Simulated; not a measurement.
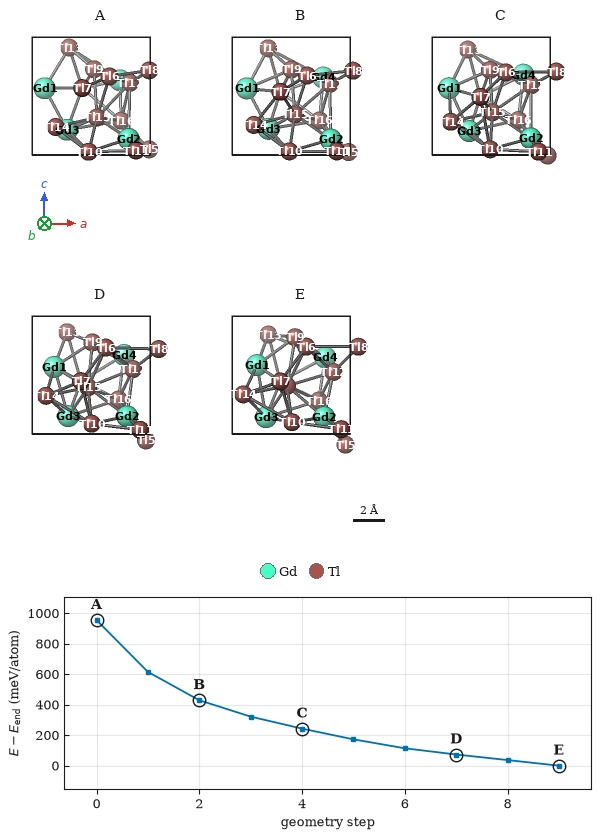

Frames of a relaxation of an amorphous cell of composition GdTl₃ (coarse preliminary run), marked on the history of the run. Style: ball-and-stick. Shown: the cell of the calculation, along the b axis.

Method: DFT PBE, scalar-relativistic, plane waves, PAW. Settings: plane-wave cutoff 420 eV; k-point mesh 1 × 1 × 1; occupations gaussian; smearing width 0.1 eV; collinear spin; atoms relaxed in a fixed cell; force threshold 0.3 eV/Å; at most 10 steps.

What happens along the run?

The relaxation stopped without meeting its thresholds, so the last structure isn't shown to be converged. It used up its limit of 10 steps. After 9 geometry steps the energy has fallen by 955 meV per atom. The largest force component goes from 6.3 to 0.39 eV/Å. The largest move is that of Tl5, 1.16 Å along [−1 −1 −3]. By element the largest moves are Tl 1.16 Å, Gd 1.00 Å. The cell doesn't change. Some distances before and after: Tl7–Tl9 2.640 → 4.424 Å, Tl12–Tl14 5.015 → 3.255 Å, Gd1–Tl15 4.724 → 3.168 Å, Tl7–Tl10 4.537 → 3.009 Å. New bonds form, among them: Gd1–Tl15 (4.72 → 3.17 Å), Gd3–Tl9 (4.21 → 3.23 Å), Gd4–Tl5 (4.05 → 3.12 Å). Bonds break, among them: Tl7–Tl9 (2.64 → 4.42 Å). Among the angles between lasting bonds that change: Gd1–Tl7–Gd4 139.8° → 96.6°, Tl10–Tl15–Tl12 145.2° → 104.5°, Gd1–Tl7–Tl6 155.0° → 117.1°. From step 0 to 2: Tl7 moves most (0.38 Å), energy −526 meV per atom. From step 2 to 4: Tl7 moves most (0.39 Å), energy −186 meV per atom. From step 4 to 7: Tl9 moves most (0.48 Å), energy −170 meV per atom. From step 7 to 9: Tl9 moves most (0.39 Å), energy −73.2 meV per atom.

```json
{"step": "0", "E − E(0), meV/atom": "0.00", "largest force component, eV/Å": "6.3144"}
{"step": "1", "E − E(0), meV/atom": "-340.16", "largest force component, eV/Å": "2.4557"}
{"step": "2", "E − E(0), meV/atom": "-526.11", "largest force component, eV/Å": "1.5602"}
{"step": "3", "E − E(0), meV/atom": "-633.59", "largest force component, eV/Å": "1.3026"}
{"step": "4", "E − E(0), meV/atom": "-712.35", "largest force component, eV/Å": "0.9518"}
{"step": "5", "E − E(0), meV/atom": "-782.69", "largest force component, eV/Å": "0.5599"}
{"step": "6", "E − E(0), meV/atom": "-841.23", "largest force component, eV/Å": "0.7500"}
{"step": "7", "E − E(0), meV/atom": "-882.15", "largest force component, eV/Å": "0.7022"}
{"step": "8", "E − E(0), meV/atom": "-918.59", "largest force component, eV/Å": "0.5262"}
{"step": "9", "E − E(0), meV/atom": "-955.40", "largest force component, eV/Å": "0.3851"}
```

Limits of the set-up: the k-point mesh is coarse for a cell with partly filled bands; the periodic images lie only 7.8 Å apart, so the values are limited by the cell's size.

The PBE relaxation behind this (16 atoms in its input) lasted 44 s of wall time on 8 threads of Arm Neoverse V1, with a peak memory of 0.82 GiB. Launch command: `dft run input.yaml --threads 8 --pin off --max-ram 14336MiB --backend cpu --events-out ev --progress --plain --runs-dir out`. The host was shared, so the time is rough. The program was a development build.
